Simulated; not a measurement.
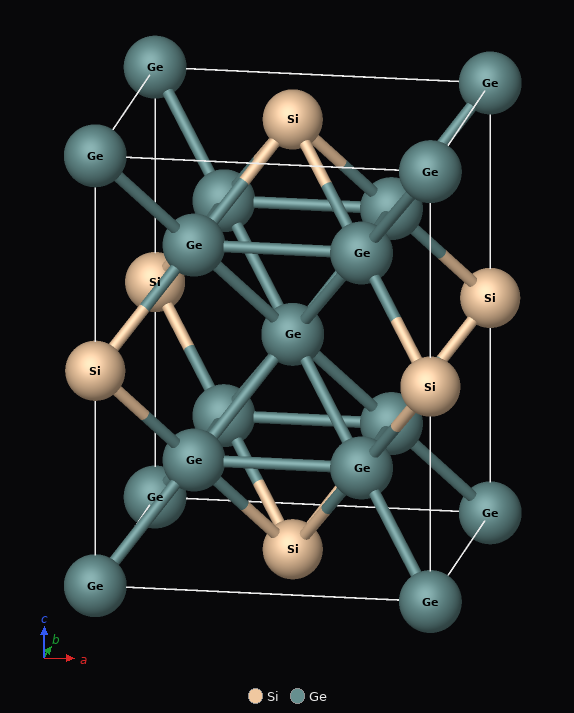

View slightly off an axis, drawn as a ball-and-stick model. One conventional unit cell is outlined, and atoms on its boundary appear in each equivalent place. Cell: a = 5.76 Å, b = 5.76 Å, c = 7.54 Å, α = 90.00°, β = 90.00°, γ = 90.00°.

Origin of the cell: a random cell made by a generator, so it need not be a real form of the compound. Earlier steps of the study, as a rule a relaxation of our own, may have changed the cell and positions, so they can lie some per cent off the listed ones. It was run through an electronic-structure code as a DFT input.

Question: Give a description of the structure.

Answer: The stoichiometry is SiGe5. The lattice is body-centred tetragonal and the space group I4/mmm (No. 139). Content of the cell: 2 Si, 10 Ge (Z = 2). About every Si there are eight Ge in a distorted cubic arrangement at about 2.8 Å. Ge takes two kinds of site: 8f with six Ge and two Si in a distorted cubic arrangement (about 2.8 to 2.9 Å to Ge, 2.8 Å to Si); 2a with eight Ge in a distorted cubic arrangement at about 2.8 Å. The bonds build a three-dimensional framework.

Level of theory and settings: DFT PBE, scalar-relativistic, plane waves, PAW, plane waves up to 420 eV, k-points about 0.15 Å⁻¹ apart, Gaussian smearing of 0.1 eV, no spin polarisation.

Question: Does it come out as a metal, or with a gap?

Answer: No gap: in this calculation bands cross the Fermi level.

Question: Give the Bader charge of each element.

Answer: Si -0.03 e; Ge -0.04 to +0.02 e.

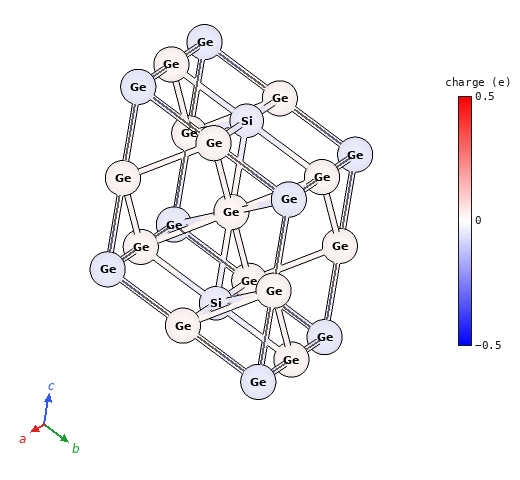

The atoms coloured by those charges. The run's cell of 6 atoms is drawn, so axes and origin can differ from the first picture.

Question: Does this geometry sit at a stationary point of the energy?

Answer: Yes. All forces vanish to within 0.01 eV/Å. The pressure is 0.0 GPa, close to zero.

Cost: the PBE single point behind this (6 atoms in its input) took 2.5 min on one thread of Arm Neoverse V1, with a peak memory of 0.89 GiB. The command was `dft run input.yaml --threads 1 --pin off --max-ram 2560MiB --backend cpu --events-out ev --progress --plain --runs-dir out`. The host was shared, so the time is rough. The program was a development build.
